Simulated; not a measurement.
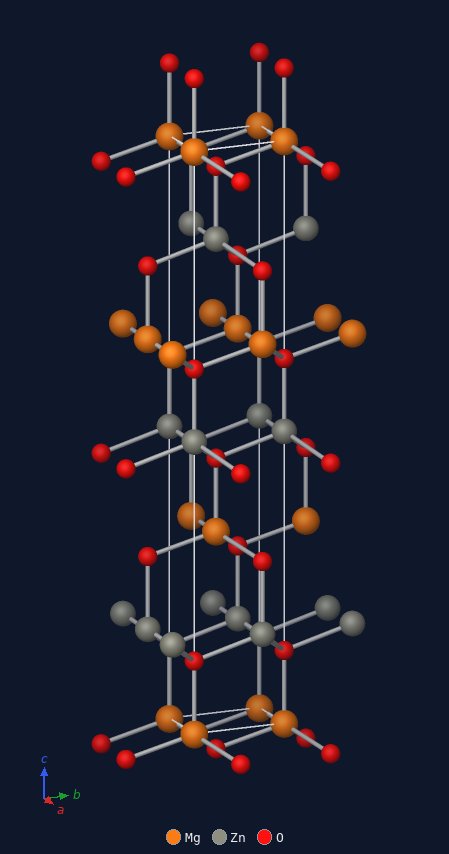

View slightly off an axis, drawn as a ball-and-stick model. Thin lines show the conventional unit cell, with boundary atoms drawn in all their periodic places. Outside the box, the atoms bonded to those within are drawn.

MgZnO2, space group R3m (No. 160), a = 3.325 Å, b = 3.325 Å, c = 16.185 Å, α = 90.00°, β = 90.00°, γ = 120.00°. The cell started as a structure type filled with these elements by a generator (whether the compound takes this form wasn't checked). The cell was then strained or its atoms displaced on purpose. It went into a calculation with the program.

This one geometry was computed with an electronic-structure code (DFT, plane waves, PAW) at three levels of theory: PBE, r2SCAN and HSE06. It was relaxed with r2SCAN and then strained.

> Which level gives the highest pressure at this volume, and what does that say about its equilibrium volume?

Highest: PBE (-5.6 GPa), which points to the largest equilibrium volume. Lowest, with the smallest volume: r2SCAN (-10.2 GPa). Levels within 0.5 GPa of each other can't be told apart.

> How does the band gap change with the level of theory?

PBE: a gap of 1.51 eV, direct; r2SCAN: a gap of 1.99 eV, direct; HSE06: a gap of 3.11 eV, direct.

> Collect the results in a table.

| level | cutoff (eV) | k-mesh of the run's cell | gap (eV) | pressure (GPa) |
| --- | --- | --- | --- | --- |
| PBE | 420 | 10×10×10 | 1.51 | -5.6 |
| r2SCAN | 500 | 10×10×10 | 1.99 | -10.2 |
| HSE06 | 420 | 6×6×6 | 3.11 | -9.5 |

Gaps are taken on the k-mesh, the band path or extra points of each run.

Wall-clock times with 4 atoms in the input: PBE single point, 3.5 s; r2SCAN single point, 10 s; HSE06 single point, 65 s. They ran on 4 threads (processor not recorded). Launch command: `dft run input.yaml --threads 4 --pin off --max-ram 3686MiB --backend cpu --events-out ev --progress --plain --runs-dir out`. The times give a sense of scale, and aren't a controlled comparison. The program was a development build.
